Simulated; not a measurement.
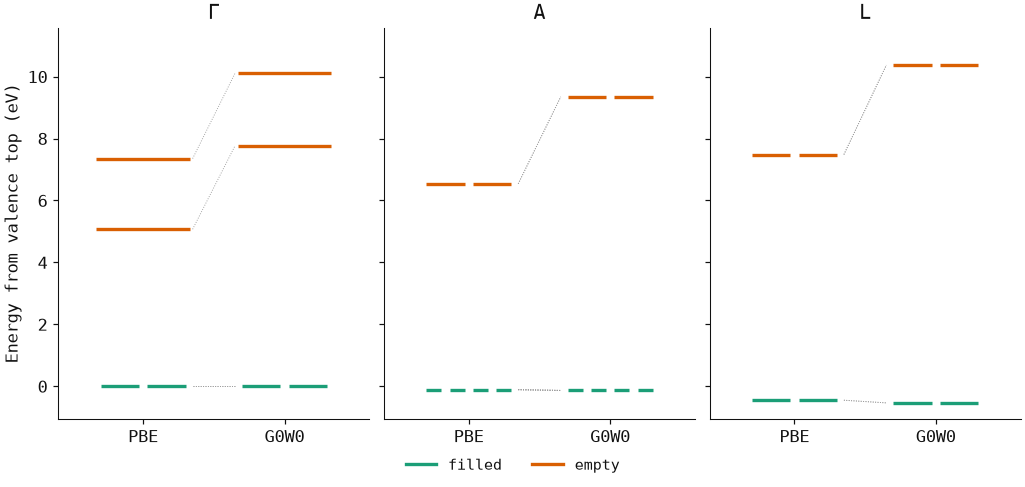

Levels at Γ, A and L in PBE and in G0W0, each set counted from its own valence top. Degenerate partners of corrected states are drawn at the same energy.

System: NiAs-type NaCl, space group P6_3/mmc, 4 atoms in the cell, relaxed with r2SCAN; a = 3.892 Å, c = 6.737 Å (hexagonal axes). Starting point: PBE, built-in PAW set, no spin polarisation, no spin-orbit coupling, 6×6×2 k mesh, 420 eV cutoff, fixed occupations. Many-body step: G0W0 with empty bands 263, screening cutoff 120 eV and frequency treatment contour deformation.

Question: What does G0W0 do to the gap?

Answer: Over the k points that were corrected, the smallest gap goes from 5.07 eV in PBE (direct at Γ) to 7.77 eV in G0W0 (direct at Γ), a change of +2.70 eV (+53 %).

Question: What are the quasiparticle weights at the band edges?

Answer: The quasiparticle weight (renormalisation factor) lies between 0.80 and 0.86 for the top filled and first empty levels.

Question: Is the correction a rigid shift of the empty levels?

Answer: Counted from the valence top, the lowest empty level moves by +2.70 eV at Γ, +2.81 eV at A and +2.89 eV at L; over the 11 points that were corrected the shifts run from +2.70 to +2.94 eV: a spread of 0.24 eV on a mean of 2.83 eV, so one scissor shift describes this level only roughly. The top filled level also moves against the valence top, by −0.09 eV at H.

| k point | PBE direct gap (eV) | G0W0 direct gap (eV) |
| --- | --- | --- |
| Γ | 5.07 | 7.77 |
| A | 6.65 | 9.48 |
| L | 7.93 | 10.91 |

The k mesh is coarse (spacing up to 0.47 Å⁻¹), so the values aren't converged. The usual form of NaCl is rocksalt. Bands, cutoffs and mesh are finite, so these values aren't at the basis limit.

The run behind this (4 atoms in its input) took 2.1 min of wall time on 2 threads of Arm Neoverse V1. The command was `dft run input.yaml --threads 2 --pin off --max-ram 2211MiB --backend cpu --events-out ev --progress --plain --runs-dir out`. The host was shared with other jobs. The program was a development build.
